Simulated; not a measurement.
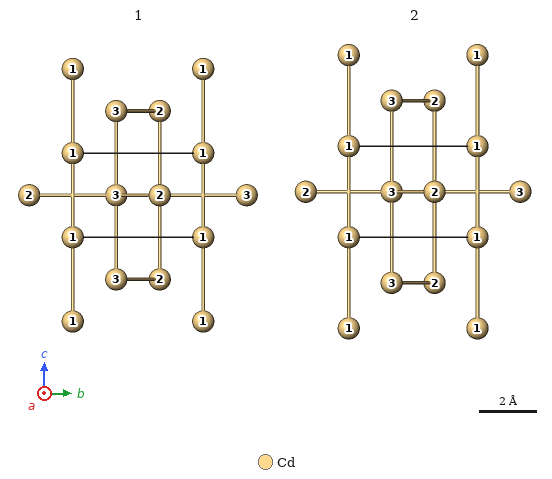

Two geometries of solid Cd (built on the omega_191 type), drawn at one scale. One is the start of a relaxation, the other its converged end. The picture is a ball-and-stick view of the cell of the calculation, seen along the a axis.

Theory: DFT PBE, scalar-relativistic, plane waves, PAW. Settings: plane-wave cutoff 420 eV; k-point mesh 12 × 12 × 14; occupations gaussian; smearing width 0.1 eV; no spin polarisation; cell and atoms relaxed; force threshold 0.01 eV/Å; at most 80 steps.

**Which of the two is the end point?**

Structure 1 is the relaxed one. Case: omega type (P6/mmm, No. 191). Over 8 accepted moves (10 points after the start) the energy falls by 12.9 meV per atom. All forces vanish by symmetry, so only the cell relaxes. Pressure: −1.68 GPa at the start and −0.02 GPa at the end. The line search rejected the trial step at point 7 of the run, counted from 0. The SCF was repeated once at an unchanged geometry on a basis and grid sized afresh for the cell, which shifted the energy by 0.4 meV per atom at most. The atoms keep their places relative to the cell (all moves are under 0.005 Å). Cell: a = b 5.215 → 5.287 Å (+1.4 %), c 3.197 → 2.954 Å (−7.6 %). Volume −5.1 %. Near-neighbour distances that change, for instance: Cd1–Cd1 3.197 → 2.954 Å, Cd2–Cd3 3.011 → 3.052 Å. The space group stays P6/mmm (No. 191). The run took of the order of 2 core-minutes on a shared host.
